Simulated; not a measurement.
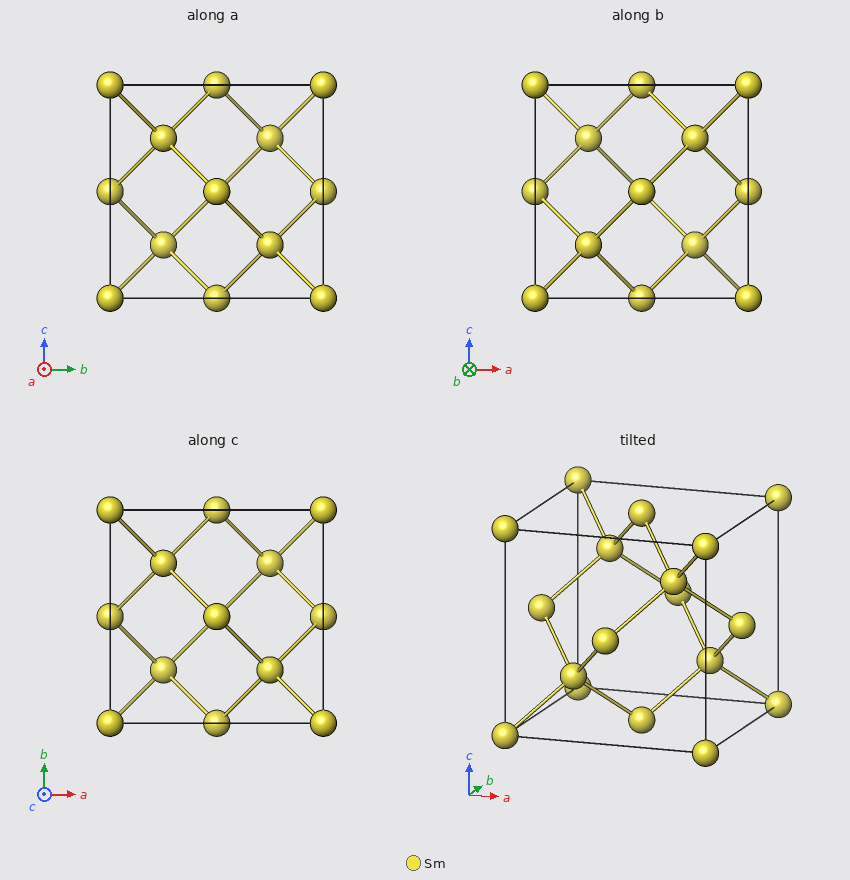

Ball-and-stick representation of a periodic structure, projected along the a axis, along the b axis, along the c axis and slightly off an axis. The edges of the conventional unit cell are marked.

Lattice parameters: a = 6.346 Å, b = 6.346 Å, c = 6.346 Å, α = 90.00°, β = 90.00°, γ = 90.00°.

### Turn the picture into a table of Wyckoff sites.

Space group Fd-3m:1 (No. 227).
```tsv
atom	site	x	y	z
Sm	8a	0.0000	0.5000	0.5000
```

It goes back to a structure type filled with this element by a generator (whether the element takes this form wasn't checked). The cell was then strained or its atoms displaced on purpose. The program was used for an electronic-structure calculation on it.

Time and hardware: the run behind this (2 atoms in its input) took 71 s of wall time on one thread (processor not recorded). The program was a development build.
